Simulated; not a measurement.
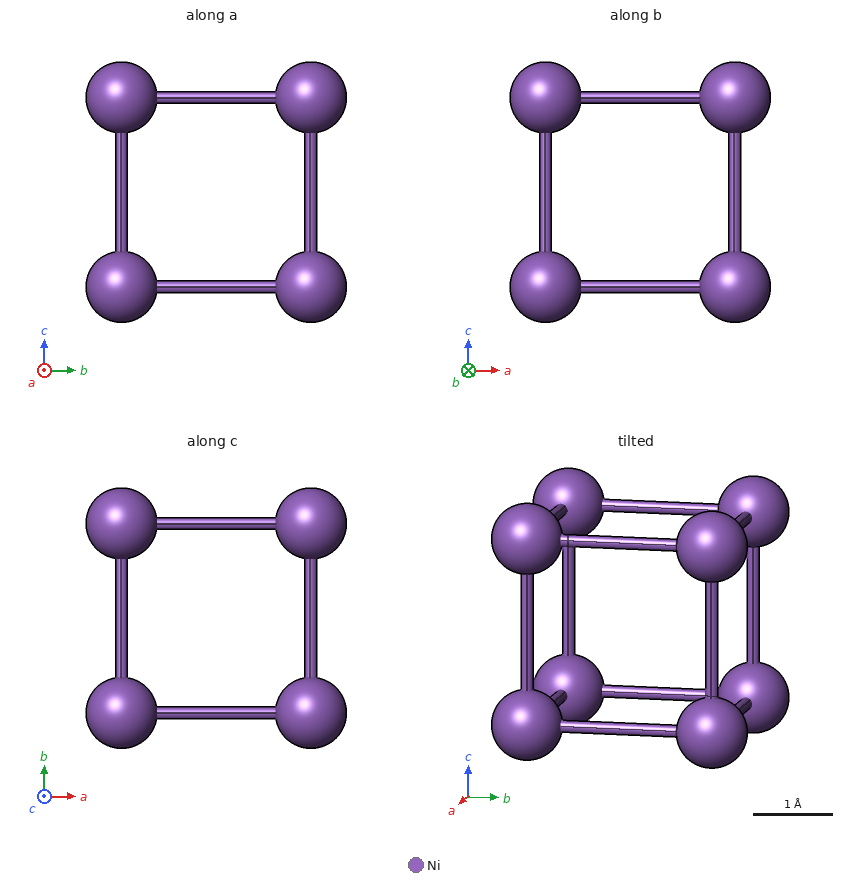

We look at a ball-and-stick model of the crystal along the a axis, along the b axis, along the c axis and slightly off an axis. The edges of the conventional unit cell are marked.

Lattice parameters: a = 2.4103 Å, b = 2.4103 Å, c = 2.4103 Å, α = 90.000°, β = 90.000°, γ = 90.000°.

Question: Convert the drawing into a CIF with its space group and independent sites.

Answer:
```cif
data_structure
_symmetry_space_group_name_H-M 'P m -3 m'
_symmetry_Int_Tables_number 221
_cell_length_a 2.4103
_cell_length_b 2.4103
_cell_length_c 2.4103
_cell_angle_alpha 90.000
_cell_angle_beta 90.000
_cell_angle_gamma 90.000
_cell_volume 14.00
loop_
_atom_site_label
_atom_site_type_symbol
_atom_site_symmetry_multiplicity
_atom_site_Wyckoff_symbol
_atom_site_fract_x
_atom_site_fract_y
_atom_site_fract_z
_atom_site_occupancy
Ni1 Ni 1 a 0.0000 0.0000 0.0000 1
```

The cell started as a structure type filled with this element by a generator (whether the element takes this form wasn't checked). Earlier steps of the study may have refined or changed the cell and positions. It was run through an electronic-structure code as a DFT input.

At this level of theory the cell isn't at rest (stretched, at -7 GPa), so its distances can differ from those at equilibrium, the more so the softer the solid.

The RPBE equation of state behind this (2 atoms in its input) took 4.1 s on 2 threads (processor not recorded). The program was a development build.
